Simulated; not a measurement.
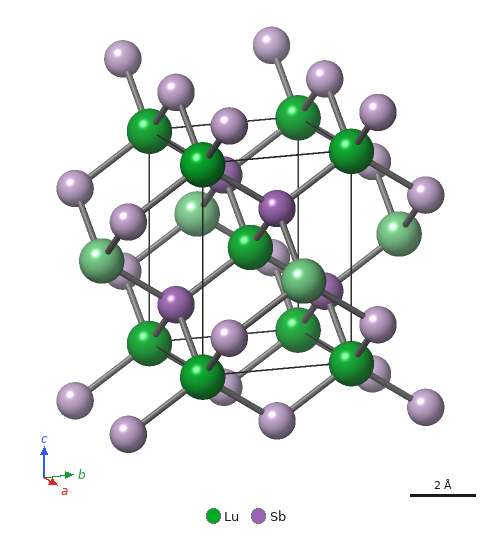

Ball-and-stick model, viewed slightly off an axis. One conventional unit cell is framed, with atoms on its boundary repeated. Atoms just outside the outline that bond to atoms inside are added, in fainter colours.

LuSb, space group Imm2 (No. 44), a = 4.674 Å, b = 4.949 Å, c = 6.804 Å, α = 90.00°, β = 90.00°, γ = 90.00°. The structure was taken from a structure type filled with these elements by a generator (whether the compound takes this form wasn't checked). The cell was then strained or its atoms displaced on purpose. The program was used for an electronic-structure calculation on it.

This one geometry was computed with an electronic-structure code (DFT, plane waves, PAW) at three levels of theory: PBE, HSE06 and r2SCAN. It was relaxed with r2SCAN and then strained.

Q: How does the band gap change with the level of theory?

A: PBE: a gap of 1.33 eV, direct; r2SCAN: a gap of 1.62 eV, direct; HSE06: a gap of 1.97 eV, direct.

Q: Collect the results in a table.

A:
| level | cutoff (eV) | k-mesh of the run's cell | gap (eV) | pressure (GPa) |
| --- | --- | --- | --- | --- |
| PBE | 420 | 6×6×6 | 1.33 | 0.6 |
| HSE06 | 420 | 4×4×4 | 1.97 | 0.6 |
| r2SCAN | 500 | 6×6×6 | 1.62 | -0.1 |

Gaps are taken on the k-mesh or band path of each run.

Wall-clock times with 2 atoms in the input: PBE single point, 2.2 s; r2SCAN single point, 4.6 s; HSE06 single point, 27 s. They ran on 4 threads (processor not recorded). Launch command: `dft run input.yaml --threads 4 --pin off --max-ram 3686MiB --backend cpu --events-out ev --progress --plain --runs-dir out`. Each time covers all that its run computed. The program was a development build.
